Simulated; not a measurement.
# CdHgTe₂: Wannier-function calculation

- system: CdHgTe₂ (4 atoms in the cell)
- method: maximally localised Wannier functions of r2SCAN bands, plane waves, PAW, no spin polarisation

The structure was built on a prototype by a generator; it need not be a known phase. The geometry comes from this level: r2SCAN. It belongs to a series of runs on one base structure; here: anion s p.

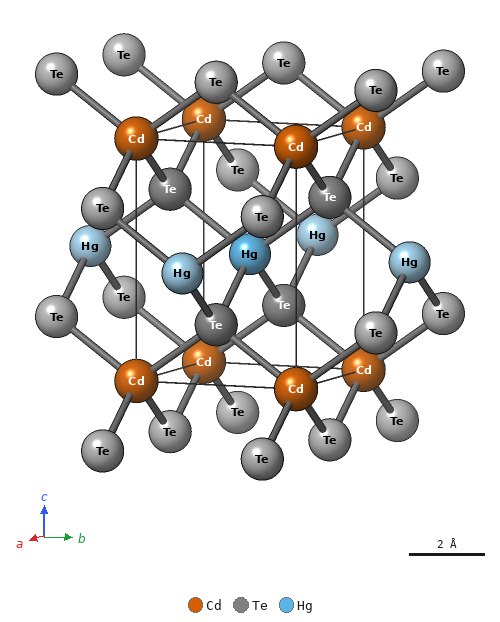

Figure 1. The input geometry (ball-and-stick view of the cell of the calculation, seen slightly off an axis; neighbours outside the cell are drawn fainter). An atom can appear more than once, as a periodic image. Near neighbours in the periodic cell (some may lie outside the picture): Cd has 4 Te at 2.84 Å; Te has 2 Cd at 2.84 Å and 2 Hg at 2.85 Å; Hg has 4 Te at 2.85 Å.

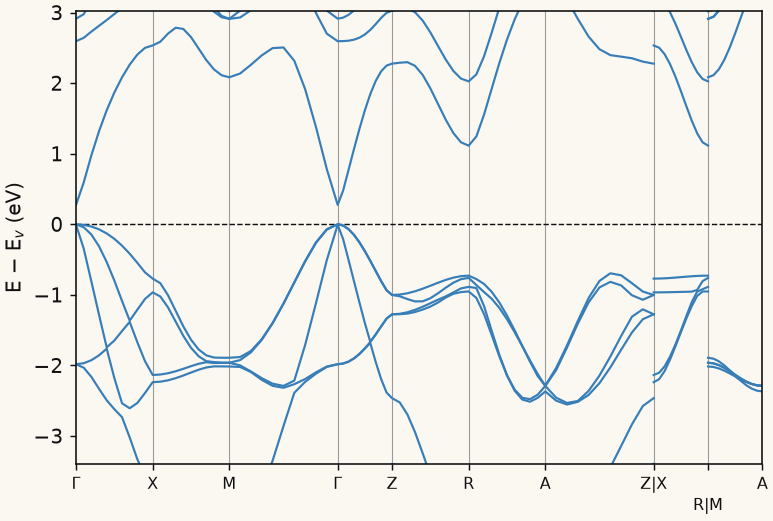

Figure 2. Band structure along Γ–X–M–Γ–Z–R–A–Z|X–R|M–A, with energies from the valence-band top. There is a gap of 0.28 eV on this path, direct, at Γ.

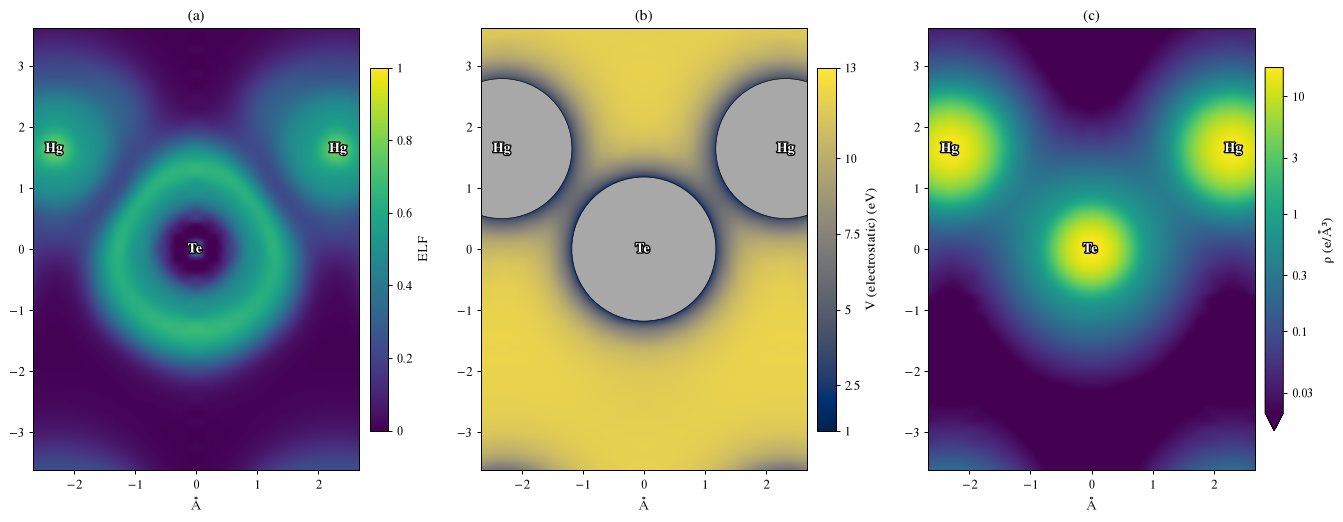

Figure 3. (a) electron localisation function; (b) electrostatic potential (local pseudopotential plus Hartree) felt by an electron; (c) valence electron density on the (010) plane of the conventional cell. Grey discs, where drawn, cover atomic cores. Atoms in the plane: Te and Hg. Hg–Te (2.85 Å): the density is about 0.36 e/Å³ at the midpoint; the ELF peaks at about 0.65 in the valence shell of Te, 1.2 Å from its nucleus, and drops to about 0.25 between the two atoms. Away from the nuclei the density in this plane falls to 0.006 e/Å³ at its lowest. The strong features right at Hg lie inside the PAW spheres (semicore, d or f shells) and say nothing about bonding. Outside the cores the potential energy rises away from the atoms and is highest about 2.7 Å from the nearest atoms; outside the discs it spans about 10 eV, and its zero is arbitrary. The fields are those of the smooth PAW valence density.

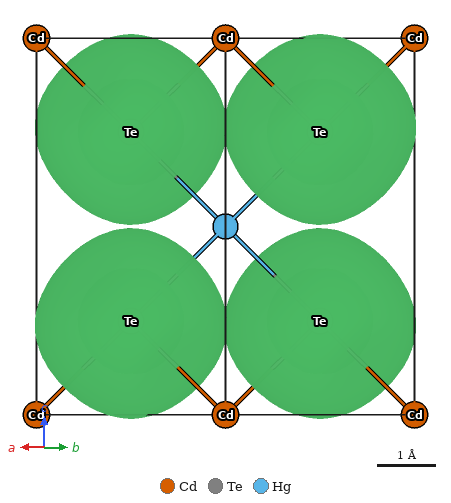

Figure 4. Isosurface of the ELF at 0.5 (green), seen along [110]. Core shells and regions of very low density are left out. Sticks mark near contacts. The outline is the cell set on symmetry axes. Values along some short contacts: Cd–Te (2.84 Å): the ELF is about 0.50 at the midpoint. Hg–Te (2.85 Å): the ELF peaks at about 0.65 in the valence shell of Te, 1.2 Å from its nucleus, and drops to about 0.25 between the two atoms.

These pictures come from the run below.

**Input file**
```yaml
crystal:
  lattice:
    - [4.6483207012, 0.0, 0.0]
    - [0.0, 4.6483207012, 0.0]
    - [0.0, 0.0, 6.5494635397]
  atoms:
    - { symbol: Cd, position: [0.0, 0.0, 0.0] }
    - { symbol: Te, position: [0.0, 0.5, 0.2488625335] }
    - { symbol: Hg, position: [0.5, 0.5, 0.5] }
    - { symbol: Te, position: [0.5, 0.0, 0.7511374665] }
kpoints:
  mp_grid: { grid: [4, 4, 4] }
  band_path:
    path:
      - [[0.0, 0.0, 0.0], [0.0, 0.5, 0.0], [0.5, 0.5, 2.083358705972e-33], [0.0, 0.0, 0.0], [-2.605530842358e-50, 0.0, 0.5], [-2.605530842358e-50, 0.5, 0.5], [0.5, 0.5, 0.5], [-2.605530842358e-50, 0.0, 0.5]]
      - [[0.0, 0.5, 0.0], [-2.605530842358e-50, 0.5, 0.5]]
      - [[0.5, 0.5, 2.083358705972e-33], [0.5, 0.5, 0.5]]
    npoints: 10
hamiltonian:
  xc: r2scan
scf:
  occupations: { method: fermi_dirac, width: 0.02 }
  n_extra_bands: 6
output:
  forces: false
  stress: false
  eigenvalues: true
  wannier:
    kmesh: [4, 4, 4]
    projections: [{ species: Te, l: s, shell: 5 }, { species: Te, l: p, shell: 5 }]
    minimise: true
    write_hr: true
    conv_tol: 1.0e-08
    max_iter: 3000
  write_density: true
  write_potential: true
  elf: true
  volumetric_format: npy
```

**File wannier.win**
```
! dft wannier90 interface
! projections by site (counted from 0) and shell: 1 5S, 3 5S, 1 5P, 3 5P
! states of the run's bands (counted from 1): 19-20, 31-36
! their least projectability: 0.6458
num_bands = 8
num_wann  = 8
num_iter  = 2000
conv_tol = 1e-8
conv_window = 5
guiding_centres = true
write_hr = true

begin unit_cell_cart
Ang
             4.6483207012                      0.0                      0.0
                      0.0             4.6483207012                      0.0
                      0.0                      0.0             6.5494635397
end unit_cell_cart

begin atoms_frac
Cd                       0.0                      0.0                      0.0
Te                       0.0                      0.5             0.2488625335
Hg                       0.5                      0.5                      0.5
Te                       0.5                      0.0             0.7511374665
end atoms_frac

mp_grid = 4 4 4
```

Launch command:
```bash
dft run input.yaml --threads 4 --pin off --max-ram 3686MiB --backend cpu --events-out ev --progress --plain --runs-dir out
```

**Output**
```
scf.n_extra_bands = 6 over 36 filled bands (N_el = 72.0): the run solves 42 bands
Engine: dft, aarch64-unknown-linux-gnu
Pseudopotentials: kind: paw
Pseudopotential: Cd, paw, valence charge 20, recommended cutoff 500 eV (meta_gga), Cd.paw
Pseudopotential: Te, paw, valence charge 16, recommended cutoff 500 eV (meta_gga), Te.paw
Pseudopotential: Hg, paw, valence charge 20, recommended cutoff 500 eV (meta_gga), Hg.paw
Functional definition: r2SCAN
  parameter k0 = 0.174
  parameter k1 = 0.065
  parameter a1 = 4.9479
  exchange = r2scan_x(k0 = k0, k1 = k1, a1 = a1)
  correlation = r2scan_c
Crystal: 4 atoms, lattice volume = 141.514 Å³
Basis set: ecut = 500 eV, 3579 PW (Γ), exchange–correlation on 144×144×192 points (64 copies of the dense FFT grid, shifted against one another)
Bands: 42, of which v1, the nominal top of the filled ones, is band 36 counted from 1 (35 counted from 0)
Symmetry: 8 space group operations
Space group: P-4m2 (ITA 115), of the structure as read, at distance tolerance 5.2e-5 Å
k-points: 18 of 64 (time reversal used)
Non-local potential: Cd, projectors of the file, l = 0: 3, l = 1: 2, l = 2: 2, l = 3: 1
Non-local potential: Te, projectors of the file, l = 0: 2, l = 1: 2, l = 2: 2, l = 3: 2
Non-local potential: Hg, projectors of the file, l = 0: 3, l = 1: 2, l = 2: 2, l = 3: 1
PAW form: soft (Blöchl's): semilocal exchange-correlation on the pseudo side does not see the compensation charge
PAW frozen core: Cd, regenerated for the run's functional (the file was generated under x = pbe(κ = 0.804, μ = 0.2195149727645171), c = pbe(β = 0.06672455060314922))
PAW frozen core: Te, regenerated for the run's functional (the file was generated under x = pbe(κ = 0.804, μ = 0.2195149727645171), c = pbe(β = 0.06672455060314922))
PAW frozen core: Hg, regenerated for the run's functional (the file was generated under x = pbe(κ = 0.804, μ = 0.2195149727645171), c = pbe(β = 0.06672455060314922))
PAW one-centre angular grid: Cd, 590 points (default); XC on 160 Gauss nodes
PAW one-centre angular grid: Te, 590 points (default); XC on 160 Gauss nodes
PAW one-centre angular grid: Hg, 590 points (default); XC on 160 Gauss nodes
Initial density: superposition of atomic densities (neutral atoms: chi_scale 0, normalization atom), corrected by the library's trained network
Initial wavefunctions: pseudopotential atomic-orbital guess
Functional: x = r2scan, c = r2scan; τ floored in thin density (d = 2e-4 eV/Å³)
SCF iter   1: F=—  HF=-36087.107732 eV  |F-HF|=—  |Δ(HF+E_count)|=         —  Δρ=5.30e-3  dr2=2.68e-2  dr2_τ=2.75e-2  ethr=1.77e-3  ⟨swp⟩=7.3  Hψ=2936  notcnv=0
preconditioner: auto → Resta (q_TF=auto, 2.438 Å⁻¹)  ε∞=4.0  [insulator: Δε(μ)=0.235 eV  Ē_g=10.771 eV  σ=0.020 eV  W_gap=0.99  n_scr=36 (ndim 8)  ℏωp=18.7 eV  f_vac=0.197  D(μ)=0.01/eV (n_scr^D=0)  ε∞_Penn≈4.0]
SCF iter   2: F=—  HF=-36087.114587 eV  |F-HF|=—  |Δ(HF+E_count)|=   6.85e-3  Δρ=2.61e-3  dr2=4.26e-3  dr2_τ=1.16e-3  ethr=3.72e-5  ⟨swp⟩=3.0  Hψ=1336  notcnv=0  defer=32
SCF iter   3: F=—  HF=-36087.116215 eV  |F-HF|=—  |Δ(HF+E_count)|=   1.63e-3  Δρ=8.57e-4  dr2=6.66e-4  dr2_τ=3.72e-5  ethr=5.91e-6  ⟨swp⟩=2.9  Hψ=1332  notcnv=0  defer=32
SCF iter   4: F=—  HF=-36087.116565 eV  |F-HF|=—  |Δ(HF+E_count)|=   3.50e-4  Δρ=1.46e-4  dr2=4.79e-5  dr2_τ=3.53e-6  ethr=9.25e-7  ⟨swp⟩=2.0  Hψ=1073  notcnv=0  defer=32
SCF iter   5: F=—  HF=-36087.116582 eV  |F-HF|=—  |Δ(HF+E_count)|=   1.68e-5  Δρ=6.46e-5  dr2=8.21e-6  dr2_τ=2.28e-7  ethr=6.66e-8  ⟨swp⟩=2.0  Hψ=1229  notcnv=0  defer=32
SCF iter   6: F=—  HF=-36087.116586 eV  |F-HF|=—  |Δ(HF+E_count)|=   3.99e-6  Δρ=1.53e-5  dr2=5.93e-7  dr2_τ=1.63e-8  ethr=1.14e-8  ⟨swp⟩=2.0  Hψ=1048  notcnv=0  defer=32
SCF iter   7: F=—  HF=-36087.116586 eV  |F-HF|=—  |Δ(HF+E_count)|=   3.48e-7  Δρ=8.38e-6  dr2=1.02e-7  dr2_τ=4.84e-9  ethr=1.39e-10  ⟨swp⟩=8.3  Hψ=2452  notcnv=0
SCF iter   8: F=-36087.116586 eV  HF=-36087.116586 eV  |F-HF|=1.46e-9  |Δ(HF+E_count)|=   7.65e-9  Δρ=3.03e-6  dr2=1.11e-8  dr2_τ=1.00e-9  ethr=1.39e-10  ⟨swp⟩=3.0  Hψ=1742  notcnv=0
SCF 1 converged in 8 iterations: F = -36087.116586 eV  dr2 = 1.11e-8
  greatest PAW one-centre occupation: 1.001 electrons in one spin orbital (limit 2), on the Cd atom at site 0 (counted from 0), in its partial waves of l = 1
NSCF: frozen V_eff on 93 k-points
NSCF: frozen V_eff on 21 k-points
WARN: eigensolver did not converge (k=18): 1 band(s) unlocked after 20 sweeps at ethr=2.95e-12 eV (storage-precision floor; scheduled 1.00e-12 eV) (lowest unlocked band 41, counted from 0; max residual 1.09e-5 eV among the unlocked bands, 1.09e-5 eV over every band; other slots of this pass that fall short are told together in one closing line; warning suppressed until the next SCF loop or pass starts)
the Wannier pass solved 21 of the 64 points of its mesh, and has the states at the others by symmetry: states obtained by the crystal's operations at points that were solved too leave a residual of 3.35e-13 eV (read by the count's bands and the next), within 8.33e-6 eV
SCF converged after 8 iterations
Free energy (F): -36087.116586 eV
Harris-Foulkes:  -36087.116586 eV  (|F-HF|=1.46e-9)
Internal energy: -36087.116570 eV  (E = F + TS)
E sigma→0 (E₀):  -36087.116578 eV
Entropy (-TS):   -0.000016 eV (-0.004 meV/atom)
Fermi energy:    7.371491 eV
--- Per-component energies (eV) ---
  E_band       = -1669.466394
  E_kinetic    = 1467.997363
  E_local      = -10415.294142  (includes V_loc(G=0)·N_el)
  E_nonlocal   = -511.486664
  E_hartree    = 5150.481891
  E_xc         = -605.609275
  E_vxc        = -757.655874  (∫ρ·V_xc dr)
  E_paw        = -23451.071884  (= ΣΔE_a)
  E_vpaw       = -1805.207108  (= ΣTr[D̂ρ^β])
  E_aug_tail   = 0.000304  (compensation charges beyond the density's cutoff)
  E_vtau       = 51.212813  (kinetic-family band-sum trace: ∫τ·v_τ [+ j·A + Jᵃ·Aᵃ] dr)
  E_ewald      = -7721.990176
  E_core_change = -0.143987  (= ΣΔE_core)
  E_smearing   = -0.000016  (= −TS)
  E_closure    = -0.000000  (closes the sum)
  Σ components = -36087.116586   (vs F -36087.116586, Δ=0.00e0)
--- Band table (eV; the first three rows and the last of 18) ---
  k-point 0: bands = ["-109.6153", "-97.8657", "-58.0180", "-58.0173", "-58.0173", "-57.4645", "-57.4614", "-57.4614", "-29.8292", "-29.8292", "-29.8259", "-29.8255", "-29.8039", "-29.8039", "-29.8019", "-29.8015", "-29.7956", "-29.7954", "-4.4540", "-3.8440", "-1.4120", "-1.4120", "-1.2795", "-1.2166", "-1.1982", "0.2231", "0.2231", "0.4223", "0.5918", "0.6168", "2.4635", "5.2407", "5.2407", "7.2162", "7.2237", "7.2237", "7.4995", "9.8186", "10.1379", "12.0906", "12.0906", "12.0976"]
  k-point 1: bands = ["-109.6153", "-97.8657", "-58.0180", "-58.0173", "-58.0173", "-57.4645", "-57.4614", "-57.4614", "-29.8292", "-29.8292", "-29.8259", "-29.8256", "-29.8039", "-29.8039", "-29.8018", "-29.8015", "-29.7956", "-29.7954", "-4.3702", "-3.9290", "-1.4108", "-1.4108", "-1.2790", "-1.2354", "-1.2165", "0.2130", "0.2130", "0.3799", "0.5024", "0.5917", "3.0016", "5.4643", "5.4643", "5.8243", "6.8430", "6.8430", "8.8380", "9.9137", "10.4122", "11.4267", "12.6564", "12.6564"]
  k-point 2: bands = ["-109.6153", "-97.8658", "-58.0180", "-58.0173", "-58.0173", "-57.4645", "-57.4614", "-57.4614", "-29.8292", "-29.8292", "-29.8258", "-29.8256", "-29.8039", "-29.8039", "-29.8017", "-29.8017", "-29.7956", "-29.7954", "-4.2099", "-4.0911", "-1.4095", "-1.4095", "-1.2809", "-1.2705", "-1.2165", "0.2031", "0.2031", "0.2983", "0.4704", "0.5915", "3.8289", "4.7598", "5.9481", "5.9481", "6.2218", "6.2218", "9.5000", "10.2502", "10.7404", "10.8044", "13.9288", "13.9288"]
  k-point 17: bands = ["-109.6153", "-97.8657", "-58.0180", "-58.0173", "-58.0173", "-57.4645", "-57.4615", "-57.4615", "-29.8297", "-29.8294", "-29.8251", "-29.8251", "-29.8042", "-29.8041", "-29.8019", "-29.8019", "-29.7949", "-29.7949", "-3.8467", "-3.8467", "-1.3348", "-1.2894", "-1.2270", "-1.0871", "-1.0871", "0.3805", "0.4193", "0.5302", "0.7919", "0.7919", "2.1072", "2.9366", "4.8550", "4.9328", "4.9328", "4.9362", "10.7141", "11.5481", "12.1576", "12.1576", "13.1441", "13.1441"]
Wannier search: line search 1 of at most 3000: gauge-dependent spread (as the search counts it) 4.9594539 Å², largest recent change 5.2e-1 Å² and fall left 2.3e-3 Å² against conv_tol 1.0e-8 Å², 0 stops escaped
```

**File rho_z.tsv**
```
# z_ang	rho[e/angstrom^3]
# format = dft-planar-average/11
# lattice	4.648320701	0.000000000	0.000000000
# lattice	0.000000000	4.648320701	0.000000000
# lattice	0.000000000	0.000000000	6.549463540
# sites	4
# site	48	0.000000000	0.000000000	0.000000000
# site	52	0.000000000	2.324160351	1.629916090
# site	80	2.324160351	2.324160351	3.274731770
# site	52	2.324160351	0.000000000	4.919547450
0.000000	9.927765e-1
0.136447	9.261467e-1
0.272894	7.557510e-1
0.409341	5.499343e-1
0.545789	3.747801e-1
0.682236	2.640229e-1
0.818683	2.176353e-1
0.955130	2.289290e-1
1.091577	2.997677e-1
1.228024	4.224677e-1
1.364472	5.649782e-1
1.500919	6.780976e-1
1.637366	7.184722e-1
1.773813	6.699450e-1
1.910260	5.529015e-1
2.046707	4.129169e-1
2.183155	2.990313e-1
2.319602	2.405802e-1
2.456049	2.450701e-1
2.592496	3.088125e-1
2.728943	4.224458e-1
2.865390	5.695036e-1
3.001837	7.196124e-1
3.138285	8.340677e-1
3.274732	8.771804e-1
3.411179	8.340677e-1
3.547626	7.196124e-1
3.684073	5.695036e-1
3.820520	4.224458e-1
3.956968	3.088125e-1
4.093415	2.450701e-1
4.229862	2.405802e-1
4.366309	2.990313e-1
4.502756	4.129169e-1
4.639203	5.529015e-1
4.775650	6.699450e-1
4.912098	7.184722e-1
5.048545	6.780976e-1
5.184992	5.649782e-1
5.321439	4.224677e-1
5.457886	2.997677e-1
5.594333	2.289290e-1
5.730781	2.176353e-1
5.867228	2.640229e-1
6.003675	3.747801e-1
6.140122	5.499343e-1
6.276569	7.557510e-1
6.413016	9.261467e-1
```

**File v_z.tsv**
```
# z_ang	v_es[eV]	v_tot[eV]
# format = dft-planar-average/11
# xc	r2scan
# density_cutoff_ev	2000
# datasets	Cd=:simpson_from_first_knot:soft:shift=0	Te=:simpson_from_first_knot:soft:shift=0	Hg=:simpson_from_first_knot:soft:shift=0
# lattice	4.648320701	0.000000000	0.000000000
# lattice	0.000000000	4.648320701	0.000000000
# lattice	0.000000000	0.000000000	6.549463540
# sites	4
# site	48	0.000000000	0.000000000	0.000000000
# site	52	0.000000000	2.324160351	1.629916090
# site	80	2.324160351	2.324160351	3.274731770
# site	52	2.324160351	0.000000000	4.919547450
0.000000	6.121047e0	-3.141883e0
0.136447	6.187723e0	-3.029307e0
0.272894	6.354627e0	-2.756661e0
0.409341	6.555298e0	-2.426006e0
0.545789	6.677406e0	-2.171699e0
0.682236	6.617470e0	-2.100484e0
0.818683	6.541498e0	-2.107811e0
0.955130	6.706046e0	-1.947144e0
1.091577	7.176315e0	-1.579668e0
1.228024	7.909899e0	-9.911042e-1
1.364472	8.781046e0	-2.262361e-1
1.500919	9.500427e0	4.214052e-1
1.637366	9.772935e0	6.727105e-1
1.773813	9.482094e0	3.902425e-1
1.910260	8.766581e0	-2.824647e-1
2.046707	7.923804e0	-1.074232e0
2.183155	7.235683e0	-1.684829e0
2.319602	6.781674e0	-2.122006e0
2.456049	6.445801e0	-2.529987e0
2.592496	6.118422e0	-2.978556e0
2.728943	5.687162e0	-3.592714e0
2.865390	5.174974e0	-4.253953e0
3.001837	4.761705e0	-4.756483e0
3.138285	4.515656e0	-5.072786e0
3.274732	4.434614e0	-5.184086e0
3.411179	4.515656e0	-5.072786e0
3.547626	4.761705e0	-4.756483e0
3.684073	5.174974e0	-4.253953e0
3.820520	5.687162e0	-3.592714e0
3.956968	6.118422e0	-2.978556e0
4.093415	6.445801e0	-2.529987e0
4.229862	6.781674e0	-2.122006e0
4.366309	7.235683e0	-1.684829e0
4.502756	7.923804e0	-1.074232e0
4.639203	8.766581e0	-2.824647e-1
4.775650	9.482094e0	3.902425e-1
4.912098	9.772935e0	6.727105e-1
5.048545	9.500427e0	4.214052e-1
5.184992	8.781046e0	-2.262361e-1
5.321439	7.909899e0	-9.911042e-1
5.457886	7.176315e0	-1.579668e0
5.594333	6.706046e0	-1.947144e0
5.730781	6.541498e0	-2.107811e0
5.867228	6.617470e0	-2.100484e0
6.003675	6.677406e0	-2.171699e0
6.140122	6.555298e0	-2.426006e0
6.276569	6.354627e0	-2.756661e0
6.413016	6.187723e0	-3.029307e0
```

**Results in brief**

```tsv
quantity	value
outcome	converged
space group (tolerance 0.01 Å)	P-4m2 (115)
electrons treated	72
free energy	−36087.1166 eV
total spread of the Wannier functions	24.246 Å²
Fermi energy	7.371 eV
band gap	0.28 eV
hardware	4 threads of Arm Neoverse V2, 24 GiB of memory available, shared host
wall time	18 s (CPU time 69 s)
peak memory	0.9 GiB
```

The program warns: the eigensolver left some states unconverged. Spin–orbit coupling is left out, which matters for Hg.
